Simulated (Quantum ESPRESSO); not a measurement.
# TcTe2: projected density-of-states run (part 2 of 3)

TcTe2 (C2/m, 6 atoms in the cell); Kohn-Sham DFT of a periodic cell, LDA, DFT+U, GBRV 1.5 LDA, spin-polarised (Quantum ESPRESSO 7.5); cutoff 612.26 eV, 2×1×2 k-mesh, Gaussian smearing of 0.05 eV, collinear spins. The structure was built on a prototype by a generator; it need not be a known phase.

Geometry of the input (Å; fractional positions):
```
3.5446  -2.1729  0.0000
7.0893  4.3459  0.0000
-0.0035  0.0000  4.9987
Tc 0.0000  0.0000  0.0000
Te 0.6879  0.3439  0.2889
Te 0.3121  0.1560  0.7111
Tc -0.0000  0.5000  0.0000
Te 0.6879  0.8439  0.2889
Te 0.3121  0.6561  0.7111
```

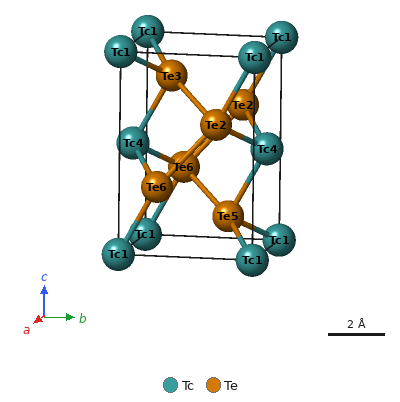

*The input geometry (ball-and-stick view of the reduced cell, seen slightly off an axis; atoms are numbered from 1 in the order of the input).*

### What the program printed, continued
```
     =================== HUBBARD OCCUPATIONS ===================
     ------------------------ ATOM    1 ------------------------
     Tr[ns(  1)] (up, down, total) =   4.89082  4.86536  9.75618
     Atomic magnetic moment for atom   1 =   0.02546
     SPIN  1
     eigenvalues:
       0.976  0.977  0.978  0.980  0.980
     eigenvectors (columns):
      -0.769  0.120 -0.110  0.463  0.411
       0.419  0.833 -0.022  0.310  0.186
       0.148 -0.083 -0.896 -0.241  0.333
      -0.452  0.533 -0.046 -0.661 -0.269
       0.085 -0.043  0.428 -0.441  0.783
     occupation matrix ns (before diag.):
       0.978  0.001  0.000 -0.001  0.000
       0.001  0.977 -0.000 -0.001  0.000
       0.000 -0.000  0.979  0.000  0.000
      -0.001 -0.001  0.000  0.978  0.000
       0.000  0.000  0.000  0.000  0.980
     SPIN  2
     eigenvalues:
       0.945  0.964  0.984  0.986  0.987
     eigenvectors (columns):
       0.015 -0.039 -0.898  0.189  0.394
       0.777 -0.048 -0.239  0.006 -0.581
      -0.009  0.703  0.075  0.701 -0.094
       0.629  0.072  0.316 -0.005  0.706
       0.002 -0.705  0.174  0.688 -0.003
     occupation matrix ns (before diag.):
       0.985 -0.001  0.001  0.001 -0.000
      -0.001  0.961  0.001 -0.020 -0.001
       0.001  0.001  0.975 -0.001  0.011
       0.001 -0.020 -0.001  0.970  0.001
      -0.000 -0.001  0.011  0.001  0.975
     ------------------------ ATOM    4 ------------------------
     Tr[ns(  4)] (up, down, total) =   4.86154  4.89249  9.75404
     Atomic magnetic moment for atom   4 =  -0.03095
     SPIN  1
     eigenvalues:
       0.945  0.961  0.984  0.986  0.987
     eigenvectors (columns):
       0.015  0.008 -0.799  0.339 -0.497
       0.776 -0.012 -0.333 -0.035  0.534
      -0.011 -0.685  0.184  0.686  0.161
       0.630 -0.003  0.430  0.042 -0.645
       0.005  0.728  0.179  0.641  0.162
     occupation matrix ns (before diag.):
       0.985 -0.001  0.000  0.001  0.000
      -0.001  0.961  0.000 -0.020  0.000
       0.000  0.000  0.974 -0.000  0.012
       0.001 -0.020 -0.000  0.970 -0.000
       0.000  0.000  0.012 -0.000  0.972
     SPIN  2
     eigenvalues:
       0.977  0.978  0.978  0.979  0.980
     eigenvectors (columns):
      -0.318  0.732 -0.056 -0.581  0.149
      -0.388 -0.611  0.375 -0.573  0.080
      -0.253  0.272  0.816  0.430  0.105
      -0.825 -0.085 -0.415  0.369 -0.061
       0.056 -0.096 -0.136  0.112  0.978
     occupation matrix ns (before diag.):
       0.978  0.001 -0.000 -0.001  0.000
       0.001  0.978 -0.000 -0.001  0.000
      -0.000 -0.000  0.978 -0.000  0.000
      -0.001 -0.001 -0.000  0.977 -0.000
       0.000  0.000  0.000 -0.000  0.980

     Number of occupied Hubbard levels =   19.5102

     RESET ns to initial values (iter <= mixing_fixed_ns)

     negative rho (up, down):  1.203E-01 1.203E-01
     constraint energy (Ry) =      0.39567516

     total energy              =    -444.70270232 Ry
     estimated scf accuracy    <      35.08024187 Ry

     total magnetization       =    -0.01 Bohr mag/cell
     absolute magnetization    =     1.47 Bohr mag/cell
     lambda                    =       0.10 Ry

     iteration #  2     ecut=    45.00 Ry     beta= 0.30
     Davidson diagonalization with overlap
     ethr =  1.00E-02,  avg # of iterations =  2.8

     RESET ns to initial values (iter <= mixing_fixed_ns)

     negative rho (up, down):  1.225E-01 1.225E-01
     constraint energy (Ry) =      0.32768394

     total energy              =    -453.97984036 Ry
     estimated scf accuracy    <       9.03079880 Ry

     total magnetization       =    -0.00 Bohr mag/cell
     absolute magnetization    =     6.60 Bohr mag/cell
     lambda                    =       0.10 Ry

     iteration #  3     ecut=    45.00 Ry     beta= 0.30
     Davidson diagonalization with overlap
     ethr =  1.00E-02,  avg # of iterations =  1.8

     RESET ns to initial values (iter <= mixing_fixed_ns)

     negative rho (up, down):  1.237E-01 1.236E-01
     constraint energy (Ry) =      0.14618054

     total energy              =    -454.48360626 Ry
     estimated scf accuracy    <       0.36293874 Ry

     total magnetization       =    -0.01 Bohr mag/cell
     absolute magnetization    =     9.18 Bohr mag/cell
     lambda                    =       0.10 Ry

     iteration #  4     ecut=    45.00 Ry     beta= 0.30
     Davidson diagonalization with overlap
     ethr =  6.72E-04,  avg # of iterations =  3.9

     RESET ns to initial values (iter <= mixing_fixed_ns)

     negative rho (up, down):  1.245E-01 1.237E-01
     constraint energy (Ry) =      0.07149793

     total energy              =    -454.38185146 Ry
     estimated scf accuracy    <       0.04644470 Ry

     total magnetization       =    -0.41 Bohr mag/cell
     absolute magnetization    =     8.19 Bohr mag/cell
     lambda                    =       0.10 Ry

     iteration #  5     ecut=    45.00 Ry     beta= 0.30
     Davidson diagonalization with overlap
     ethr =  8.60E-05,  avg # of iterations =  2.4

     RESET ns to initial values (iter <= mixing_fixed_ns)

     negative rho (up, down):  1.249E-01 1.240E-01
     constraint energy (Ry) =      0.04953133

     total energy              =    -454.35139361 Ry
     estimated scf accuracy    <       0.05694234 Ry

     total magnetization       =    -0.11 Bohr mag/cell
     absolute magnetization    =     7.66 Bohr mag/cell
     lambda                    =       0.10 Ry

     iteration #  6     ecut=    45.00 Ry     beta= 0.30
     Davidson diagonalization with overlap
     ethr =  8.60E-05,  avg # of iterations =  1.5

     RESET ns to initial values (iter <= mixing_fixed_ns)

     negative rho (up, down):  1.258E-01 1.246E-01
     constraint energy (Ry) =      0.02902407

     total energy              =    -454.32254858 Ry
     estimated scf accuracy    <       0.02002671 Ry

     total magnetization       =    -0.43 Bohr mag/cell
     absolute magnetization    =     7.26 Bohr mag/cell
     lambda                    =       0.10 Ry

     iteration #  7     ecut=    45.00 Ry     beta= 0.30
     Davidson diagonalization with overlap
     ethr =  3.71E-05,  avg # of iterations =  2.4

     RESET ns to initial values (iter <= mixing_fixed_ns)

     negative rho (up, down):  1.261E-01 1.251E-01
     constraint energy (Ry) =      0.02992847

     total energy              =    -454.32768602 Ry
     estimated scf accuracy    <       0.00459471 Ry

     total magnetization       =    -0.13 Bohr mag/cell
     absolute magnetization    =     6.86 Bohr mag/cell
     lambda                    =       0.10 Ry

     iteration #  8     ecut=    45.00 Ry     beta= 0.30
     Davidson diagonalization with overlap
     ethr =  8.51E-06,  avg # of iterations =  3.2

     RESET ns to initial values (iter <= mixing_fixed_ns)

     negative rho (up, down):  1.266E-01 1.254E-01
     constraint energy (Ry) =      0.02491466

     total energy              =    -454.32249879 Ry
     estimated scf accuracy    <       0.00929614 Ry

     total magnetization       =    -0.47 Bohr mag/cell
     absolute magnetization    =     6.89 Bohr mag/cell
     lambda                    =       0.10 Ry

     iteration #  9     ecut=    45.00 Ry     beta= 0.30
     Davidson diagonalization with overlap
     ethr =  8.51E-06,  avg # of iterations =  1.6

     negative rho (up, down):  1.266E-01 1.254E-01
     constraint energy (Ry) =      0.02491540

     total energy              =    -454.32356866 Ry
     estimated scf accuracy    <       0.15840210 Ry

     total magnetization       =    -0.26 Bohr mag/cell
     absolute magnetization    =     6.76 Bohr mag/cell
     lambda                    =       0.10 Ry

     iteration # 10     ecut=    45.00 Ry     beta= 0.30
     Davidson diagonalization with overlap
     ethr =  8.51E-06,  avg # of iterations =  1.0

     negative rho (up, down):  1.267E-01 1.255E-01
     constraint energy (Ry) =      0.02476851

     total energy              =    -454.32296174 Ry
     estimated scf accuracy    <       0.15832811 Ry

     total magnetization       =    -0.26 Bohr mag/cell
     absolute magnetization    =     6.76 Bohr mag/cell
     lambda                    =       0.10 Ry

     iteration # 11     ecut=    45.00 Ry     beta= 0.30
     Davidson diagonalization with overlap
     ethr =  8.51E-06,  avg # of iterations =  1.0

     negative rho (up, down):  1.264E-01 1.252E-01
     constraint energy (Ry) =      0.02451866

     total energy              =    -454.32616094 Ry
     estimated scf accuracy    <       0.15887276 Ry

     total magnetization       =    -0.26 Bohr mag/cell
     absolute magnetization    =     6.76 Bohr mag/cell
     lambda                    =       0.10 Ry

     iteration # 12     ecut=    45.00 Ry     beta= 0.30
     Davidson diagonalization with overlap
     ethr =  8.51E-06,  avg # of iterations =  1.0

     negative rho (up, down):  1.253E-01 1.241E-01
     constraint energy (Ry) =      0.02402634

     total energy              =    -454.34266467 Ry
     estimated scf accuracy    <       0.15575454 Ry

     total magnetization       =    -0.26 Bohr mag/cell
     absolute magnetization    =     6.76 Bohr mag/cell
     lambda                    =       0.10 Ry

     iteration # 13     ecut=    45.00 Ry     beta= 0.30
     Davidson diagonalization with overlap
     ethr =  8.51E-06,  avg # of iterations =  1.0

     negative rho (up, down):  1.254E-01 1.241E-01
     constraint energy (Ry) =      0.02388741

     total energy              =    -454.34006197 Ry
     estimated scf accuracy    <       0.13980981 Ry

     total magnetization       =    -0.25 Bohr mag/cell
     absolute magnetization    =     6.77 Bohr mag/cell
     lambda                    =       0.10 Ry

     iteration # 14     ecut=    45.00 Ry     beta= 0.30
     Davidson diagonalization with overlap
     ethr =  8.51E-06,  avg # of iterations =  1.0

     negative rho (up, down):  1.251E-01 1.240E-01
     constraint energy (Ry) =      0.02570377

     total energy              =    -454.35920646 Ry
     estimated scf accuracy    <       0.14222839 Ry

     total magnetization       =    -0.25 Bohr mag/cell
     absolute magnetization    =     6.76 Bohr mag/cell
     lambda                    =       0.10 Ry

     iteration # 15     ecut=    45.00 Ry     beta= 0.30
     Davidson diagonalization with overlap
     ethr =  8.51E-06,  avg # of iterations =  1.0

     negative rho (up, down):  1.252E-01 1.242E-01
     constraint energy (Ry) =      0.02497896

     total energy              =    -454.36956907 Ry
     estimated scf accuracy    <       0.12573505 Ry

     total magnetization       =    -0.24 Bohr mag/cell
     absolute magnetization    =     6.83 Bohr mag/cell
     lambda                    =       0.10 Ry

     iteration # 16     ecut=    45.00 Ry     beta= 0.30
     Davidson diagonalization with overlap
     ethr =  8.51E-06,  avg # of iterations =  1.0

     negative rho (up, down):  1.256E-01 1.246E-01
     constraint energy (Ry) =      0.02435049

     total energy              =    -454.37730852 Ry
     estimated scf accuracy    <       0.11552089 Ry

     total magnetization       =    -0.22 Bohr mag/cell
     absolute magnetization    =     6.83 Bohr mag/cell
     lambda                    =       0.10 Ry

     iteration # 17     ecut=    45.00 Ry     beta= 0.30
     Davidson diagonalization with overlap
     ethr =  8.51E-06,  avg # of iterations =  1.0

     negative rho (up, down):  1.259E-01 1.250E-01
     constraint energy (Ry) =      0.02399214

     total energy              =    -454.38294334 Ry
     estimated scf accuracy    <       0.10779897 Ry

     total magnetization       =    -0.21 Bohr mag/cell
     absolute magnetization    =     6.82 Bohr mag/cell
     lambda                    =       0.10 Ry

     iteration # 18     ecut=    45.00 Ry     beta= 0.30
     Davidson diagonalization with overlap
     ethr =  8.51E-06,  avg # of iterations =  1.0

     negative rho (up, down):  1.250E-01 1.240E-01
     constraint energy (Ry) =      0.02421954

     total energy              =    -454.38679455 Ry
     estimated scf accuracy    <       0.10244786 Ry

     total magnetization       =    -0.19 Bohr mag/cell
     absolute magnetization    =     6.82 Bohr mag/cell
     lambda                    =       0.10 Ry

     iteration # 19     ecut=    45.00 Ry     beta= 0.30
     Davidson diagonalization with overlap
     ethr =  8.51E-06,  avg # of iterations =  1.0

     negative rho (up, down):  1.246E-01 1.236E-01
     constraint energy (Ry) =      0.02456797

     total energy              =    -454.38850289 Ry
     estimated scf accuracy    <       0.09865993 Ry

     total magnetization       =    -0.21 Bohr mag/cell
     absolute magnetization    =     6.83 Bohr mag/cell
     lambda                    =       0.10 Ry

     iteration # 20     ecut=    45.00 Ry     beta= 0.30
     Davidson diagonalization with overlap
     ethr =  8.51E-06,  avg # of iterations =  1.0

     negative rho (up, down):  1.256E-01 1.250E-01
     constraint energy (Ry) =      0.02320384

     total energy              =    -454.41786761 Ry
     estimated scf accuracy    <       0.09803763 Ry

     total magnetization       =    -0.19 Bohr mag/cell
     absolute magnetization    =     6.84 Bohr mag/cell
     lambda                    =       0.10 Ry

     iteration # 21     ecut=    45.00 Ry     beta= 0.30
     Davidson diagonalization with overlap
     ethr =  8.51E-06,  avg # of iterations =  1.0

     negative rho (up, down):  1.259E-01 1.265E-01
     constraint energy (Ry) =      0.01858521

     total energy              =    -454.47466232 Ry
     estimated scf accuracy    <       0.07039254 Ry

     total magnetization       =    -0.05 Bohr mag/cell
     absolute magnetization    =     6.85 Bohr mag/cell
     lambda                    =       0.10 Ry

     iteration # 22     ecut=    45.00 Ry     beta= 0.30
     Davidson diagonalization with overlap
     ethr =  8.51E-06,  avg # of iterations =  2.0

     negative rho (up, down):  1.256E-01 1.262E-01
     constraint energy (Ry) =      0.01875326

     total energy              =    -454.48272438 Ry
     estimated scf accuracy    <       0.01189974 Ry

     total magnetization       =    -0.00 Bohr mag/cell
     absolute magnetization    =     6.82 Bohr mag/cell
     lambda                    =       0.10 Ry

     iteration # 23     ecut=    45.00 Ry     beta= 0.30
     Davidson diagonalization with overlap
     ethr =  8.51E-06,  avg # of iterations =  1.0

     negative rho (up, down):  1.254E-01 1.259E-01
     constraint energy (Ry) =      0.01880341

     total energy              =    -454.48321375 Ry
     estimated scf accuracy    <       0.01201053 Ry

     total magnetization       =    -0.00 Bohr mag/cell
     absolute magnetization    =     6.83 Bohr mag/cell
     lambda                    =       0.10 Ry

     iteration # 24     ecut=    45.00 Ry     beta= 0.30
     Davidson diagonalization with overlap
     ethr =  8.51E-06,  avg # of iterations =  1.0

     negative rho (up, down):  1.254E-01 1.260E-01
     constraint energy (Ry) =      0.01891162

     total energy              =    -454.48258403 Ry
     estimated scf accuracy    <       0.01073165 Ry

     total magnetization       =    -0.00 Bohr mag/cell
     absolute magnetization    =     6.84 Bohr mag/cell
     lambda                    =       0.10 Ry

     iteration # 25     ecut=    45.00 Ry     beta= 0.30
     Davidson diagonalization with overlap
     ethr =  8.51E-06,  avg # of iterations =  1.0

     negative rho (up, down):  1.254E-01 1.256E-01
     constraint energy (Ry) =      0.01939510

     total energy              =    -454.48545755 Ry
     estimated scf accuracy    <       0.01268066 Ry

     total magnetization       =    -0.00 Bohr mag/cell
     absolute magnetization    =     6.83 Bohr mag/cell
     lambda                    =       0.10 Ry

     iteration # 26     ecut=    45.00 Ry     beta= 0.30
     Davidson diagonalization with overlap
     ethr =  8.51E-06,  avg # of iterations =  1.5

     negative rho (up, down):  1.259E-01 1.258E-01
     constraint energy (Ry) =      0.01997212

     total energy              =    -454.48799140 Ry
     estimated scf accuracy    <       0.00571278 Ry

     total magnetization       =    -0.00 Bohr mag/cell
     absolute magnetization    =     6.87 Bohr mag/cell
     lambda                    =       0.10 Ry

     iteration # 27     ecut=    45.00 Ry     beta= 0.30
     Davidson diagonalization with overlap
     ethr =  8.51E-06,  avg # of iterations =  1.5

     negative rho (up, down):  1.261E-01 1.256E-01
     constraint energy (Ry) =      0.02029262

     total energy              =    -454.48812048 Ry
     estimated scf accuracy    <       0.00195901 Ry

     total magnetization       =     0.00 Bohr mag/cell
     absolute magnetization    =     6.89 Bohr mag/cell
     lambda                    =       0.10 Ry

     iteration # 28     ecut=    45.00 Ry     beta= 0.30
     Davidson diagonalization with overlap
     ethr =  3.63E-06,  avg # of iterations =  2.1

     negative rho (up, down):  1.260E-01 1.257E-01
     constraint energy (Ry) =      0.02040396

     total energy              =    -454.48901071 Ry
     estimated scf accuracy    <       0.00279045 Ry

     total magnetization       =     0.05 Bohr mag/cell
     absolute magnetization    =     6.92 Bohr mag/cell
     lambda                    =       0.10 Ry

     iteration # 29     ecut=    45.00 Ry     beta= 0.30
     Davidson diagonalization with overlap
     ethr =  3.63E-06,  avg # of iterations =  1.0

     negative rho (up, down):  1.259E-01 1.258E-01
     constraint energy (Ry) =      0.01995385

     total energy              =    -454.48859857 Ry
     estimated scf accuracy    <       0.00215905 Ry

     total magnetization       =     0.04 Bohr mag/cell
     absolute magnetization    =     6.92 Bohr mag/cell
     lambda                    =       0.10 Ry

     iteration # 30     ecut=    45.00 Ry     beta= 0.30
     Davidson diagonalization with overlap
     ethr =  3.63E-06,  avg # of iterations =  1.0

     negative rho (up, down):  1.258E-01 1.258E-01
     constraint energy (Ry) =      0.01987691

     total energy              =    -454.48884299 Ry
     estimated scf accuracy    <       0.00056425 Ry

     total magnetization       =     0.00 Bohr mag/cell
     absolute magnetization    =     6.91 Bohr mag/cell
     lambda                    =       0.10 Ry

     iteration # 31     ecut=    45.00 Ry     beta= 0.30
     Davidson diagonalization with overlap
     ethr =  1.04E-06,  avg # of iterations =  1.0

     negative rho (up, down):  1.257E-01 1.258E-01
     constraint energy (Ry) =      0.01992253

     total energy              =    -454.48900581 Ry
     estimated scf accuracy    <       0.00023561 Ry
```

Cost: the Quantum ESPRESSO run behind this (6 atoms in its input) took 5.5 min of wall time on one thread of Arm Neoverse V1. The host was shared with other jobs, which can slow a run.
